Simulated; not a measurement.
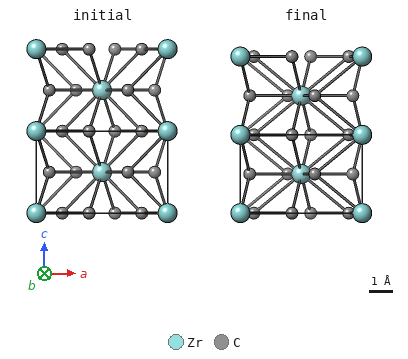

The structure of solid ZrC4 (a generated structure, set up in I4/m) (coarse preliminary run) before (left) and after (right) a relaxation, at one scale.

A ball-and-stick model of the conventional cell (2 times the calculation's cell), repeated 1 × 1 × 2 with one cell outlined, seen along the b axis. Lengths and directions refer to the drawn axes.

These are results of DFT PBE, scalar-relativistic, plane waves, PAW, not measurements. (plane-wave cutoff 420 eV; k-point mesh 6 × 6 × 6; occupations gaussian; smearing width 0.1 eV; no spin polarisation; cell and atoms relaxed; force threshold 0.04 eV/Å; at most 70 steps)

Q: Describe what moved and what it gained.

A: The largest moves relative to the cell, 0.48 Å, are those of C atoms. Zr stays in place. The volume changes by −17.7 %, with a = b 5.774 → 5.360 Å (−7.2 %), c 3.608 → 3.445 Å (−4.5 %). Near-neighbour distances that change, for instance: C–C 2.543 → 1.441 Å, C–C 2.547 → 2.001 Å, C–Zr 2.584 → 2.345 Å, Zr–Zr 3.608 → 3.445 Å. New near contacts form, among them: C–C (2.54 → 1.44 Å). Among the angles between lasting bonds that change: Zr–C–Zr 88.9° → 78.0°, Zr–C–Zr 119.8° → 109.7°. The space group stays I4/m (No. 87). The energy falls by 5.808 eV per cell of the calculation in 10 accepted moves (11 points after the start). The largest force component goes from 0.55 to 0.028 eV/Å. Pressure: −27.49 GPa at the start and −0.03 GPa at the end. At 1 point the geometry stayed and the basis and grid were re-selected for the new cell (energy shift of 9.4 meV per cell of the calculation at most each time). Cost: 28 s on 1 thread of Arm Neoverse V2 (shared host), peak memory 0.34 GiB.
